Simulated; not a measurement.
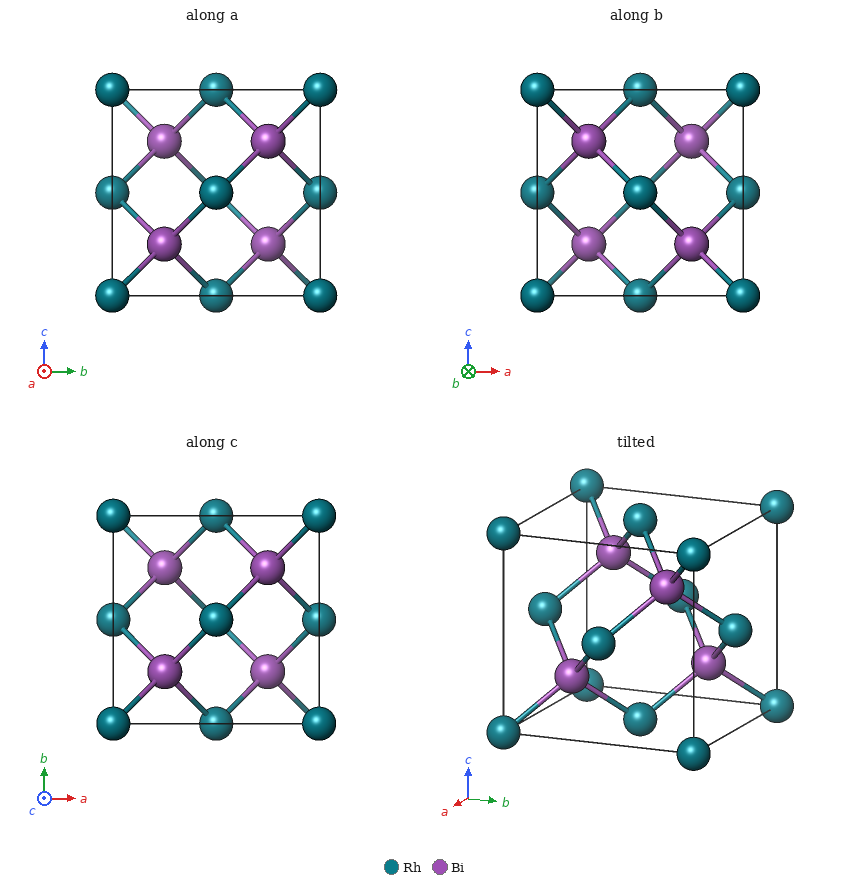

Drawn in the ball-and-stick manner and seen along the a axis, along the b axis, along the c axis and slightly off an axis. Thin lines show the drawn cell (a repeat of the simulation cell), with boundary atoms drawn in all their periodic places.

Lattice parameters: a = 6.0452 Å, b = 6.1063 Å, c = 6.0452 Å, α = 90.000°, β = 90.000°, γ = 90.000°.

Transcribe the picture into a CIF in P1 with every atom of the cell.

Answer.
```cif
data_structure
_symmetry_space_group_name_H-M 'P 1'
_symmetry_Int_Tables_number 1
_cell_length_a 6.0452
_cell_length_b 6.1063
_cell_length_c 6.0452
_cell_angle_alpha 90.000
_cell_angle_beta 90.000
_cell_angle_gamma 90.000
_cell_volume 223.15
loop_
_atom_site_label
_atom_site_type_symbol
_atom_site_fract_x
_atom_site_fract_y
_atom_site_fract_z
_atom_site_occupancy
Rh1 Rh 0.0000 0.0000 0.0000 1
Bi1 Bi 0.7500 0.2500 0.2500 1
Rh2 Rh 0.5000 0.0000 0.5000 1
Bi2 Bi 0.2500 0.2500 0.7500 1
Rh3 Rh 0.5000 0.5000 0.0000 1
Bi3 Bi 0.2500 0.7500 0.2500 1
Rh4 Rh 0.0000 0.5000 0.5000 1
Bi4 Bi 0.7500 0.7500 0.7500 1
```

The structure comes from a structure type filled with these elements by a generator (whether the compound takes this form wasn't checked). The cell was then strained or its atoms displaced on purpose. It was run through an electronic-structure code as a DFT input.

Cost: the run behind this (2 atoms in its input) took 53 s of wall time on one thread of Intel Xeon 6975P-C (Granite Rapids), with a peak memory of 0.55 GiB. Command: `dft run input.yaml --threads 1 --pin off --max-ram 2048MiB --backend cpu --events-out ev --progress --plain --runs-dir out`. The host was shared, and the program was a development build.
